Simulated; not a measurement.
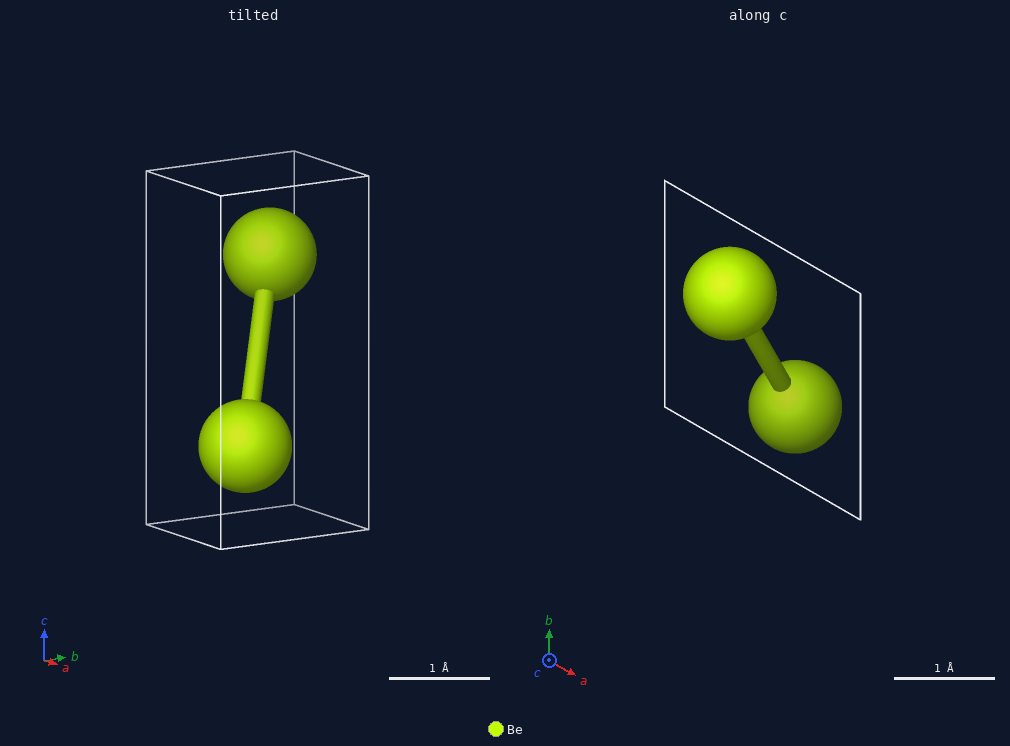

A ball-and-stick rendering, viewed slightly off an axis and along the c axis. Thin lines show the conventional unit cell, with boundary atoms drawn in all their periodic places.

Be, hexagonal close-packed (Mg type), space group P6_3/mmc (No. 194), a = 2.264 Å, b = 2.264 Å, c = 3.561 Å, α = 90.00°, β = 90.00°, γ = 120.00°. It goes back to a structure as deposited in the Crystallography Open Database. Earlier steps of the study, as a rule a relaxation of our own, may have changed the cell and positions, so they can lie some per cent off the listed ones. An electronic-structure calculation with the program was run on it.

This one geometry was computed with an electronic-structure code (DFT, plane waves, PAW) at three levels of theory: PBE, LDA and r2SCAN.

Which level gives the highest pressure at this volume, and what does that say about its equilibrium volume?

Answer. Highest: PBE (0.0 GPa) and r2SCAN (0.0 GPa), which points to the largest equilibrium volume. Lowest, with the smallest volume: LDA (-5.6 GPa). Levels within 0.5 GPa of each other can't be told apart.

How does the band gap change with the level of theory?

Answer. All levels give a metal.

Collect the results in a table.

Answer.
| level | cutoff (eV) | k-mesh of the run's cell | gap (eV) | pressure (GPa) |
| --- | --- | --- | --- | --- |
| PBE | 420 | 30×30×16 | metal | 0.0 |
| LDA | 420 | 30×30×16 | metal | -5.6 |
| r2SCAN | 500 | 30×30×16 | metal | 0.0 |

Gaps are taken on the k-mesh or band path of each run.

Wall time of the runs with 2 atoms in the input: LDA single point, 93 s; PBE single point, 2.5 min; r2SCAN single point, 3.2 min. They ran on one thread of Intel Xeon at 2.5 GHz (Skylake/Cascade Lake). Launch command: `dft run input.yaml --threads 1 --pin off --max-ram 2560MiB --backend cpu --events-out ev --progress --plain --runs-dir out`. The times give a sense of scale, and aren't a controlled comparison. The hosts were shared with other jobs. The program was a development build.
